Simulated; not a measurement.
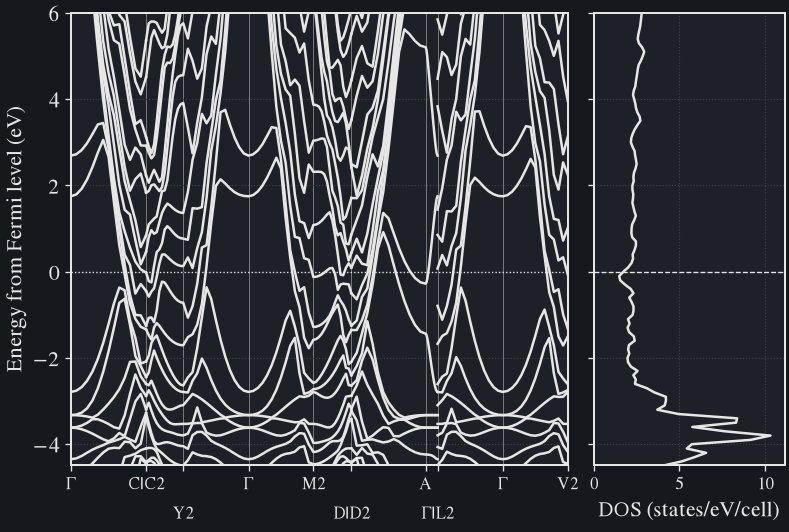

Band structure and density of states. Energies are counted from the Fermi level.

Question: Which system does the plot belong to?
A. Al₂Ga₃As₅, space group I-4m2 (No. 119), 10 atoms in the cell; LDA
B. In₂Ga₃P₅, space group I-4m2, 10 atoms in the cell; PBE
C. Al₅Cu, space group Cm (No. 8), 6 atoms in the cell; r2SCAN

Answer: C. A metal: 5 bands cross the Fermi level along this path. At A the nearest levels lie 0.28 eV below and 5.21 eV above the Fermi level. The density of states at the Fermi level is about 1.8 per eV and cell (mean within 0.25 eV), or 0.3 per atom.

DFT r2SCAN, scalar-relativistic, plane waves, PAW, no spin polarisation, 16×16×4 k mesh, Gaussian smearing of 0.1 eV.

The structure is an invented one, so it need not be a known or stable phase.

Run times: 3 timed runs behind this (inputs of 6 to 10 atoms) took 2 to 5.3 min of wall time each, on 4 threads of Arm Neoverse V2 or Intel Xeon Platinum 8259CL (Skylake/Cascade Lake). The hosts were shared, so the times are rough. The program was a development build.
